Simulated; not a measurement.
**Run report: B$_{48}$N$_{48}$, single-point calculation (part 2 of 2)**

B$_{48}$N$_{48}$ (P6₃mc, 96 atoms in the cell); DFT, r2SCAN, PAW, plane waves; cutoff 500 eV, 1×1×1 k-mesh, Fermi–Dirac smearing of 0.01 eV. The structure was built on a prototype by a generator.

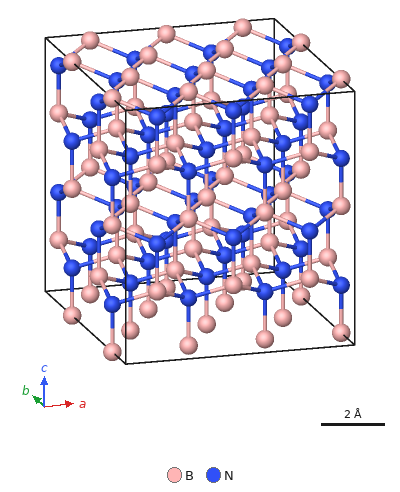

Fig. 1: The structure (ball-and-stick view of the cell of the calculation, seen slightly off an axis).

Output, continued
```
--- Forces (eV/Å), atoms counted from 1 ---
  atom   1  B      0.01134871     0.00178271    -0.00891097
  atom   2  B      0.01133829     0.00177728    -0.00890792
  atom   3  B      0.01142624     0.00178800    -0.00889602
  atom   4  B      0.01142709     0.00179595    -0.00889496
  atom   5  B      0.01126080     0.00179142    -0.00888979
  atom   6  B      0.01126812     0.00179809    -0.00889889
  atom   7  B      0.01134337     0.00178869    -0.00890645
  atom   8  B      0.01134855     0.00178132    -0.00891293
  atom   9  B      0.01126368     0.00179545    -0.00889596
  atom  10  B      0.01127335     0.00179432    -0.00890138
  atom  11  B      0.01135235     0.00178570    -0.00890906
  atom  12  B      0.01134789     0.00177879    -0.00890453
  atom  13  B      0.01143304     0.00179146    -0.00889098
  atom  14  B      0.01142236     0.00179267    -0.00889935
  atom  15  B      0.01126002     0.00179537    -0.00889154
  atom  16  B      0.01126455     0.00178849    -0.00889969
  atom  17  B      0.01142566     0.00179009    -0.00889658
  atom  18  B      0.01142280     0.00179487    -0.00889860
  atom  19  B      0.01126228     0.00179445    -0.00890260
  atom  20  B      0.01126773     0.00179398    -0.00889561
  atom  21  B      0.01135051     0.00178250    -0.00890821
  atom  22  B      0.01134518     0.00177997    -0.00890470
  atom  23  B      0.01142802     0.00178886    -0.00889944
  atom  24  B      0.01142890     0.00179922    -0.00889549
  atom  25  B     -0.00872440    -0.00122987    -0.00928809
  atom  26  B     -0.00872863    -0.00121707    -0.00927909
  atom  27  B     -0.00864520    -0.00119970    -0.00929437
  atom  28  B     -0.00865113    -0.00120717    -0.00928741
  atom  29  B     -0.00864731    -0.00120403    -0.00929406
  atom  30  B     -0.00864915    -0.00120860    -0.00929036
  atom  31  B     -0.00857677    -0.00122004    -0.00928401
  atom  32  B     -0.00856369    -0.00121809    -0.00928623
  atom  33  B     -0.00872336    -0.00122176    -0.00928554
  atom  34  B     -0.00872638    -0.00121933    -0.00928164
  atom  35  B     -0.00864186    -0.00120237    -0.00929233
  atom  36  B     -0.00865569    -0.00120196    -0.00928665
  atom  37  B     -0.00857421    -0.00122059    -0.00927725
  atom  38  B     -0.00856823    -0.00122623    -0.00928493
  atom  39  B     -0.00872388    -0.00122240    -0.00927858
  atom  40  B     -0.00873119    -0.00121687    -0.00928151
  atom  41  B     -0.00865525    -0.00120104    -0.00929114
  atom  42  B     -0.00864578    -0.00120958    -0.00929018
  atom  43  B     -0.00857656    -0.00122158    -0.00928914
  atom  44  B     -0.00856601    -0.00122052    -0.00928238
  atom  45  B     -0.00856714    -0.00122268    -0.00928102
  atom  46  B     -0.00857375    -0.00122031    -0.00928396
  atom  47  B     -0.00872735    -0.00121809    -0.00928153
  atom  48  B     -0.00872422    -0.00121861    -0.00928461
  atom  49  N      0.00881952     0.00140175     0.00912668
  atom  50  N      0.00881565     0.00140045     0.00913325
  atom  51  N      0.00892298     0.00143592     0.00911184
  atom  52  N      0.00892608     0.00144255     0.00911842
  atom  53  N      0.00871010     0.00143729     0.00911377
  atom  54  N      0.00871361     0.00144273     0.00911627
  atom  55  N      0.00881917     0.00140354     0.00912813
  atom  56  N      0.00881551     0.00140256     0.00913272
  atom  57  N      0.00870987     0.00143859     0.00911802
  atom  58  N      0.00871085     0.00143691     0.00911708
  atom  59  N      0.00881432     0.00140488     0.00912783
  atom  60  N      0.00881878     0.00140007     0.00913250
  atom  61  N      0.00892446     0.00143954     0.00911379
  atom  62  N      0.00892212     0.00144058     0.00911803
  atom  63  N      0.00871040     0.00143993     0.00911329
  atom  64  N      0.00871091     0.00144236     0.00911933
  atom  65  N      0.00892797     0.00143951     0.00911588
  atom  66  N      0.00892023     0.00144087     0.00911824
  atom  67  N      0.00870863     0.00144303     0.00911437
  atom  68  N      0.00871484     0.00143649     0.00911808
  atom  69  N      0.00881956     0.00140544     0.00912614
  atom  70  N      0.00881691     0.00140372     0.00913251
  atom  71  N      0.00892230     0.00144133     0.00911708
  atom  72  N      0.00892466     0.00144174     0.00912072
  atom  73  N     -0.01162268    -0.00201924     0.00907932
  atom  74  N     -0.01162282    -0.00201235     0.00908121
  atom  75  N     -0.01151737    -0.00197467     0.00909268
  atom  76  N     -0.01151573    -0.00197886     0.00909642
  atom  77  N     -0.01151513    -0.00197638     0.00909455
  atom  78  N     -0.01151496    -0.00197911     0.00909447
  atom  79  N     -0.01141029    -0.00201367     0.00908125
  atom  80  N     -0.01140734    -0.00201405     0.00907976
  atom  81  N     -0.01162044    -0.00201426     0.00907828
  atom  82  N     -0.01162238    -0.00201419     0.00908314
  atom  83  N     -0.01150888    -0.00197717     0.00909426
  atom  84  N     -0.01152066    -0.00197771     0.00909734
  atom  85  N     -0.01140758    -0.00201049     0.00908279
  atom  86  N     -0.01140749    -0.00201525     0.00907762
  atom  87  N     -0.01161782    -0.00201414     0.00908149
  atom  88  N     -0.01162237    -0.00201123     0.00907947
  atom  89  N     -0.01151649    -0.00197655     0.00909576
  atom  90  N     -0.01151090    -0.00197683     0.00909549
  atom  91  N     -0.01141312    -0.00201677     0.00908114
  atom  92  N     -0.01140356    -0.00201554     0.00908285
  atom  93  N     -0.01140840    -0.00201486     0.00908049
  atom  94  N     -0.01141196    -0.00201091     0.00907857
  atom  95  N     -0.01162328    -0.00201437     0.00908292
  atom  96  N     -0.01162102    -0.00201640     0.00907862
  max |Σ_I F_I| component: 4.86e-4 eV/Å
--- Band table (eV) ---
  k-point 0: bands = ["-9.9727", "-9.2807", "-9.2120", "-9.0549", "-8.5403", "-8.3949", "-8.3225", "-7.9715", "-7.7916", "-7.6909", ... 78 levels left out ..., "3.7821", "3.7841", "3.9881", "4.0342", "4.0565", "4.0730", "4.1038", "4.2610", "4.4124", "4.4657", "4.7493", "4.8064", "4.9569", "5.0431", "5.2628", "5.2901", "5.3708", "5.3791", "5.4983", "5.6298", "5.6811", "5.7126", "5.7537", "5.7574", "5.7616", "5.8632", "5.9810", "6.0018", "6.0022",
      "6.0611", "6.0850", "6.1812", "6.2206", "6.2375", "6.2581", "6.2904", "6.4142", "6.4951", "6.5725", "6.8091", "6.8447", "6.8640", "6.8644", "6.9523", "6.9561", "6.9943", "7.0079", "7.0576", "7.0635", "7.0722", "7.1017", "7.1247", "7.1930", "7.2713", "7.2791", "7.3270", "7.3437", "7.3602", "7.4145", "7.6047", "7.7420", "7.8948", "7.9403", "7.9559", "7.9617", "7.9978", "8.0748", "8.0901", "8.1286",
      "8.1298", "8.1449", "8.1680", "8.1721", "8.1917", "8.2256", "8.2976", "8.3752", "8.3783", "8.4074", "8.4117", "8.4558", "8.5130", "8.5215", "8.5966", "8.6363", "8.7222", "8.7656", "8.8053", "9.0256", "9.0540", "9.1074", "9.1709", "9.1795", "9.2722", "9.4800", "9.7173", "9.7302", "9.9298", "9.9426", "10.0535", "10.0915", "10.1717", "10.5707", "10.9192", "17.9300", "17.9336", "18.4302", "18.7038", "18.7500",
      "18.8776", "19.1097", "19.1423", "19.1742", "19.3008", "19.3086", "19.3088", "19.3362", "19.3999", "19.5225", "19.5374", "19.6016", "19.6845", "19.7426", "19.8023", "19.8290", "19.8607", "19.8639", "19.9307", "19.9611", "20.1141", "20.1860", "20.2335", "20.2979", "20.3530", "20.4446", "20.7489", "20.8455", "20.8474", "20.8642", "20.8878", "21.0487", "21.0758", "21.0849", "21.2028", "21.2213", "21.2218", "21.3898", "21.4435", "21.4892",
      "21.6653", "21.7234", "21.7682", "21.8045", "21.9433", "22.1970", "22.2225", "22.2526", "22.2822", "22.2937", "22.3076", "22.3268", "22.4397", "22.5302", "22.5509", "22.6188", "22.6493", "22.6516", "22.6940", "22.6940", "22.7160", "22.7319", "22.7370", "22.7715", "22.9123", "22.9365", "23.0015", "23.0708", "23.1224", "23.1424", "23.1876", "23.1978", "23.2189", "23.2641", "23.3176", "23.3267", "23.3801", "23.5325", "23.5402", "23.5838",
      "23.7275", "23.7409", "23.7802", "23.7837", "23.9358", "23.9633", "24.0082", "24.0160", "24.1034", "24.1183", "24.2617"]
--- Löwdin populations: 96 sites ---
  site symbol       q [e]
     0      B      2.6359
     1      B      2.6359
     2      B      2.6359
     3      B      2.6359
     4      B      2.6359
     5      B      2.6359
     6      B      2.6359
     7      B      2.6359
     8      B      2.6359
     9      B      2.6359
    10      B      2.6359
    11      B      2.6359
    12      B      2.6359
    13      B      2.6359
    14      B      2.6359
    15      B      2.6359
    16      B      2.6359
    17      B      2.6359
    18      B      2.6359
    19      B      2.6359
    20      B      2.6359
    21      B      2.6359
    22      B      2.6359
    23      B      2.6359
    24      B      2.6359
    25      B      2.6359
    26      B      2.6359
    27      B      2.6359
    28      B      2.6359
    29      B      2.6359
    30      B      2.6359
    31      B      2.6359
    32      B      2.6359
    33      B      2.6359
    34      B      2.6359
    35      B      2.6359
    36      B      2.6359
    37      B      2.6359
    38      B      2.6359
    39      B      2.6359
    40      B      2.6359
    41      B      2.6359
    42      B      2.6359
    43      B      2.6359
    44      B      2.6359
    45      B      2.6359
    46      B      2.6359
    47      B      2.6359
    48      N      5.3326
    49      N      5.3326
    50      N      5.3326
    51      N      5.3326
    52      N      5.3326
    53      N      5.3326
    54      N      5.3326
    55      N      5.3326
    56      N      5.3326
    57      N      5.3326
    58      N      5.3326
    59      N      5.3326
    60      N      5.3326
    61      N      5.3326
    62      N      5.3326
    63      N      5.3326
    64      N      5.3326
    65      N      5.3326
    66      N      5.3326
    67      N      5.3326
    68      N      5.3326
    69      N      5.3326
    70      N      5.3326
    71      N      5.3326
    72      N      5.3326
    73      N      5.3326
    74      N      5.3326
    75      N      5.3326
    76      N      5.3326
    77      N      5.3326
    78      N      5.3326
    79      N      5.3326
    80      N      5.3326
    81      N      5.3326
    82      N      5.3326
    83      N      5.3326
    84      N      5.3326
    85      N      5.3326
    86      N      5.3326
    87      N      5.3326
    88      N      5.3326
    89      N      5.3326
    90      N      5.3326
    91      N      5.3326
    92      N      5.3326
    93      N      5.3326
    94      N      5.3326
    95      N      5.3326
  spilling = 0.003935 (of n_electrons = 384.000000)
```

Key numbers

| quantity | value |
| --- | --- |
| outcome | converged |
| space group (tolerance 0.01 Å) | P6₃mc (186) |
| electrons treated | 384 |
| free energy | −26110.4934 eV |
| Fermi energy | 14.422 eV |
| largest force (length of the vector) | 0.015 eV/Å |
| hardware | 8 threads of Arm Neoverse-V1, 18 GiB of memory available, shared host |
| wall time | 27 s (CPU time 3.4 min) |
| peak memory | 2.5 GiB |

Notes

The k-point mesh may be coarse for a cell of this size, so the results may not be converged.
